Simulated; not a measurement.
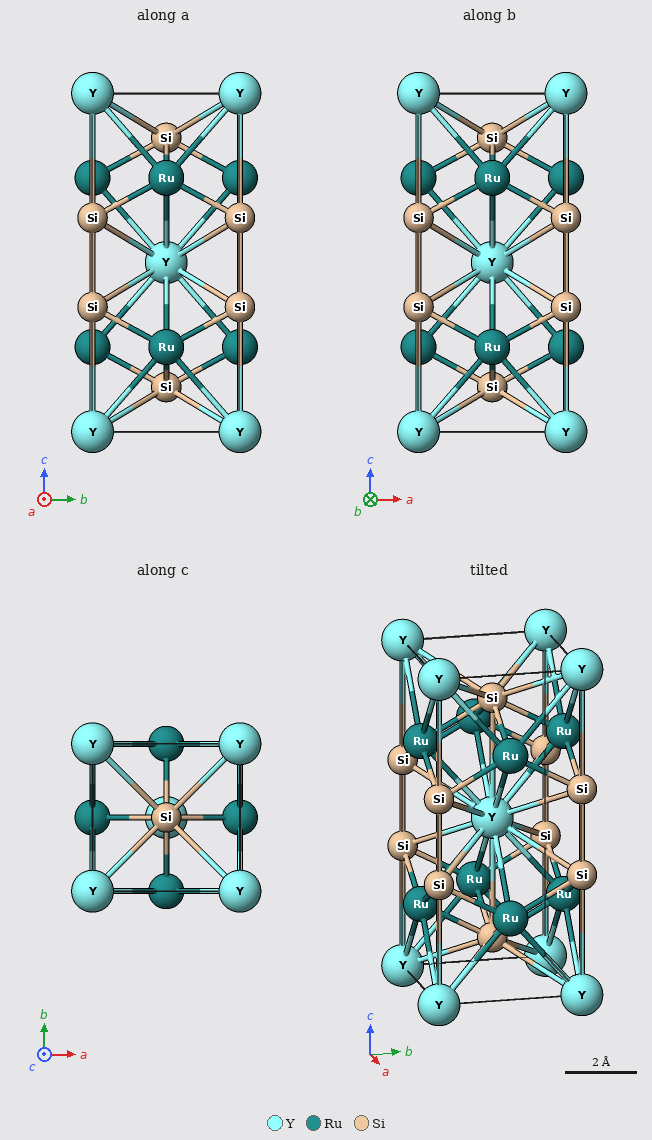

Crystal structure, ball-and-stick style, seen along the a axis, along the b axis, along the c axis and slightly off an axis. Atoms at the boundary of the conventional unit cell (the box) are drawn once for each face, edge or corner they touch.

Lattice parameters: a = 4.179 Å, b = 4.179 Å, c = 9.592 Å, α = 90.00°, β = 90.00°, γ = 90.00°. Put a along x and b in the xy plane.

Q: Convert the drawing into a POSCAR file, with free fractional coordinates to two decimals.

A:
```
Y Ru Si
1.0
     4.179    0.000    0.000
     0.000    4.179    0.000
     0.000    0.000    9.592
Y Ru Si
2 4 4
Direct
  0.00 0.00 0.00
  0.50 0.50 0.50
  0.50 0.00 0.75
  0.00 0.50 0.75
  0.00 0.50 0.25
  0.50 0.00 0.25
  0.50 0.50 0.87
  0.00 0.00 0.63
  0.00 0.00 0.37
  0.50 0.50 0.13
```

Origin of the cell: a structure type filled with these elements by a generator (whether the compound takes this form wasn't checked). Earlier steps of the study may have refined or changed the cell and positions. A calculation with the program used it as input.

Cost: the PBE single point behind this (25 atoms in its input) needed 9.9 s on 8 threads of Arm Neoverse V2, with a peak memory of 2.9 GiB. Command: `dft run input.yaml --threads 8 --pin off --max-ram 14336MiB --backend cpu --events-out ev --progress --plain --runs-dir out`. The host was shared with other jobs. The program was a development build.
